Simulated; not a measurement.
The calculation's input:

```
crystal:
  lattice:
    - [0.0, 2.978501867, 2.978501867]
    - [2.978501867, 0.0, 2.978501867]
    - [5.957003734, 5.957003734, 0.0]
  atoms:
    - { symbol: Eu, position: [0.5, 0.5, 0.25], spin: 7.0 }
    - { symbol: S, position: [0.0, 0.0, 0.0] }
    - { symbol: Eu, position: [0.5, 0.5, 0.75], spin: -7.0 }
    - { symbol: S, position: [0.0, 0.0, 0.5] }
basis:
  ecutwfc: 420
  ecutrho_ratio: 4
kpoints:
  mp_grid: { grid: [8, 8, 4] }
hamiltonian:
  xc: pbe
  hubbard: { sites: [{ species: Eu, l: f, u_eff: 6.0 }] }
scf:
  occupations: { method: gaussian, width: 0.05 }
  lower_state_search: "off"
output:
  forces: true
  stress: true
  eigenvalues: true
  populations: true
  hubbard: { sites: [{ species: Eu, l: f }] }
  write_density: true
  write_potential: true
  elf: true
  volumetric_format: npy
magnetization:
  spin_polarized: true
checkpoint:
  read: start.run
  write: ck
  compress: false
  write_wavefunctions: false
  write_every: 100000
```

Launched as:

```sh
dft run input.yaml --threads 8 --pin off --max-ram 16384MiB --backend cpu --events-out ev --progress --plain --runs-dir out
```

Below, planes, directions and counts refer to the cell of the magnetic structure (a = 4.21 Å, b = 4.21 Å, c = 20.64 Å, α = 90.00°, β = 90.00°, γ = 120.00°).

Space group Fm-3m (the run itself found R-3m); started from the rocksalt prototype; Hubbard U of 6 eV on Eu f only; spin-polarised.

Computed with DFT PBE+U, scalar-relativistic, plane waves, PAW.

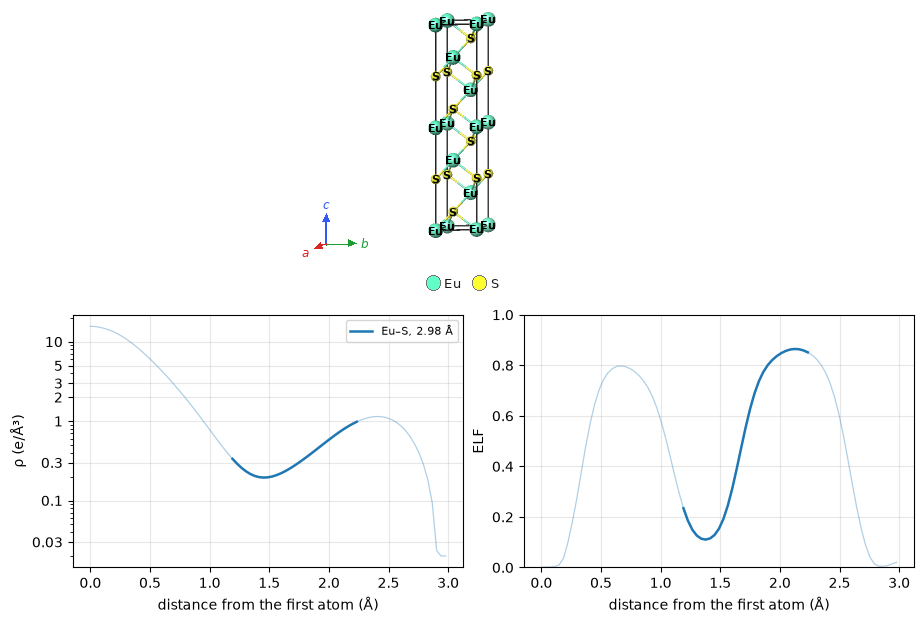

EuS. Valence pseudo-density and ELF along straight lines between neighbouring atoms. Thin, pale parts lie inside the atomic spheres. The structure is drawn too.

In a PAW calculation such maps are meaningful between the atoms, not at the nuclei.

> What can be read from the curves?

Eu–S (2.98 Å): the density is about 0.2 e/Å³ at the midpoint; the ELF peaks at about 0.85 in the valence shell of S, 0.9 Å from its nucleus, and drops to about 0.10 between the two atoms (no shared electron pair shows on this line).

Cost: the PBE+U single point behind this (4 atoms in its input) took 4.1 s (wall time) on 8 threads of Intel Xeon Platinum 8488C (Sapphire Rapids), with a peak memory of 0.84 GiB. The host was shared, and the program was a development build.
